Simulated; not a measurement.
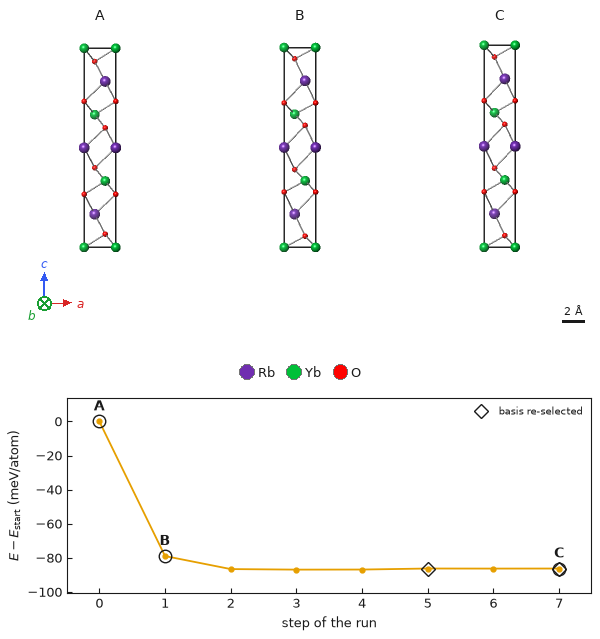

Frames of a relaxation of solid RbYbO$_{2}$ (built on the NaFeO2 type), marked on the history of the run. Style: ball-and-stick. Shown: the conventional cell (3 times the calculation's cell), along the b axis. Lengths and directions refer to the drawn axes.

The calculation used DFT PBEsol, scalar-relativistic, plane waves, PAW. (plane-wave cutoff 420 eV; k-point mesh 12 × 12 × 12; occupations gaussian; smearing width 0.05 eV; collinear spin; cell and atoms relaxed; force threshold 0.01 eV/Å; at most 60 steps)

> Describe the path.

The energy falls by 86.2 meV per atom in 5 accepted moves (7 points after the start). Largest force component: 1.9 eV/Å at the start, 0.0022 eV/Å at the end. Pressure: −4.76 GPa at the start and 0.02 GPa at the end. At 2 points the geometry stayed and the basis and grid were re-selected for the new cell (energy shift of 0.6 meV per atom at most each time). The largest moves relative to the cell, 0.16 Å, are those of O atoms. Yb and Rb stay in place. The drawn cell changes as follows: a = b 3.477 → 3.411 Å (−1.9 %), c 18.934 → 19.224 Å (+1.5 %); the volume changes by −2.3 %. Some distances before and after: O–Rb 2.760 → 2.865 Å, O–Yb 2.371 → 2.267 Å, Yb–Yb 3.477 → 3.411 Å, Rb–Rb 3.477 → 3.411 Å. Among the angles between lasting bonds that change: Rb–O–Yb 168.8° → 163.1°, Rb–O–Rb 78.1° → 73.1°, O–Rb–O 78.1° → 73.1°. The space group stays R-3m (No. 166). From step 0 to 1: O atoms move most (0.20 Å), volume −0.8 %, energy −78.9 meV per atom. From step 1 to 7: O atoms move most (0.04 Å), volume −1.5 %, energy −7.3 meV per atom.

```
step  E − E(0), meV/atom  largest force component, eV/Å  pressure, GPa  volume, Å³/atom                      note
   0                0.00                         1.8737          -4.76           16.519                          
   1              -78.92                         0.4188          -0.49           16.386                          
   2              -86.55                         0.0212          -0.33           16.224                          
   3              -86.87                         0.0061           0.13           16.127                          
   4              -86.83                         0.0014           0.01           16.153                          
   5              -86.23                         0.0016          -0.06           16.153  same geometry, new basis
   6              -86.27                         0.0021           0.02           16.139                          
   7              -86.23                         0.0022           0.02           16.139  same geometry, new basis
```

Limits of the set-up: 4f states are treated without a Hubbard U.

Cost: the PBEsol cell relaxation behind this (4 atoms in its input) took 44 s on 4 threads of AMD EPYC 9R45 (Zen 5), with a peak memory of 0.87 GiB. Launch command: `dft run input.yaml --threads 4 --pin off --max-ram 8192MiB --backend cpu --events-out ev --progress --plain --runs-dir out`. The host was shared, and the program was a development build.
